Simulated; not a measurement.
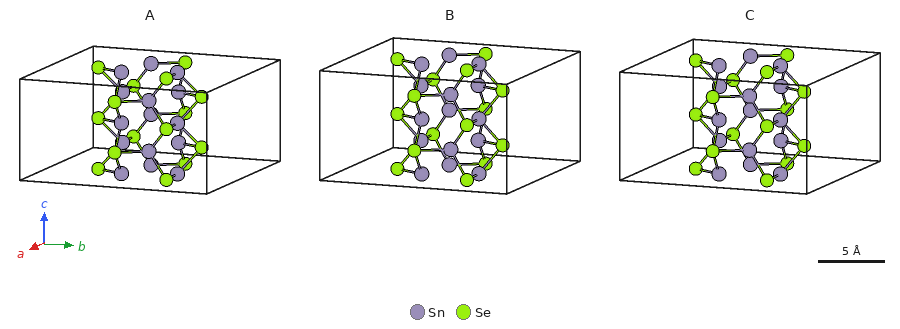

3 geometries from one relaxation of a wire of composition SnSe, in shuffled order. Style: ball-and-stick. Shown: the 2 repeat of the cell, with the vacuum cut short, slightly off an axis.

Case: (3,3) tube.

All numbers below come from DFT PBE, scalar-relativistic, plane waves, PAW. (plane-wave cutoff 420 eV; k-point mesh 1 × 1 × 12; occupations gaussian; smearing width 0.05 eV; no spin polarisation; cell relaxed at fixed a, b, alpha, beta, gamma; force threshold 0.02 eV/Å; at most 45 steps)

Question: Put them in the order of the run, from the start to the converged end.

Answer: A, C, B. They are steps 0, 2, 6, at +0.887 eV per cell of the calculation, +0.195 eV per cell of the calculation relative to the last. After 5 accepted moves (6 points after the start) the energy has fallen by 0.887 eV per cell of the calculation. The largest force component goes from 1.2 to 0.02 eV/Å. At 1 point the geometry stayed and the basis and grid were re-selected for the new cell (energy shift of 5.0 meV per cell of the calculation at most each time). The largest moves relative to the structure's centre, 0.15 Å, are those of Sn atoms. By element the largest moves are Sn 0.15 Å, Se 0.07 Å. Along the periodic axis the drawn cell goes c 7.829 → 8.472 Å (+8.2 %). Among the contacts that change: Se–Sn 2.653 → 2.819 Å, Se–Sn 2.728 → 2.801 Å. Among the angles between lasting bonds that change: Sn–Se–Sn 91.7° → 98.3°, Se–Sn–Se 91.7° → 98.3°, Se–Sn–Se 112.2° → 109.8°.

Cost: a run of the PBE cell relaxation behind this (12 atoms in its input) took 4.1 min on 4 threads of Arm Neoverse V1, with a peak memory of 3.1 GiB. The command was `dft run input.yaml --threads 4 --pin off --max-ram 11264MiB --backend cpu --events-out ev --progress --plain --runs-dir out`. The host was shared, and the program was a development build.
